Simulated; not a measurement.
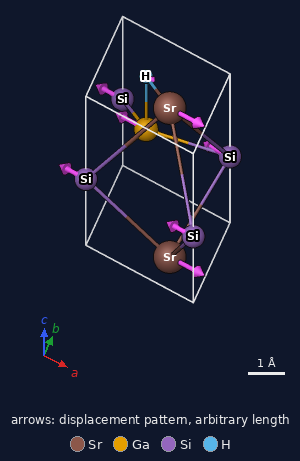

Lattice vibrations of solid SrGaSiH (a generated structure), space group P3m1 (No. 156), at the zone centre. The optical levels lie at 121 (×2), 134, 195, 334 (×2), 833 (×2), 1076 cm⁻¹. One mode is drawn. Displacements are drawn as pink arrows; their common scale and sign are arbitrary. Style: ball-and-stick. Shown: the cell of the calculation, from a free direction.

Level of theory: DFT PBE, scalar-relativistic, plane waves, PAW. Set-up: plane-wave cutoff 420 eV; k-point mesh 12 × 12 × 8; occupations fixed; no spin polarisation.

Frequencies are those without the non-analytic (LO–TO) term.

### Which of these frequencies is the drawn mode's?

The level at 121 cm⁻¹. This is the E mode (doubly degenerate; one member of the set is drawn), the lowest optical level, infrared- and Raman-active by symmetry. The Sr and H sublattices move against the Ga and Si sublattices, along a; the kinetic energy is shared as Sr 52 %, Ga 37 %, Si 11 %. Its infrared intensity is 1.4 (D/Å)²/amu for the set.

The PBE phonon run behind this took 42 min of wall time on one thread of Intel Xeon at 2.7 GHz, with a peak memory of 1.9 GiB. Command: `dft run input.yaml --threads 1 --pin off --max-ram 2560MiB --backend cpu --events-out ev --progress --plain --runs-dir out`. The host was shared, so the time is rough. The program was a development build.
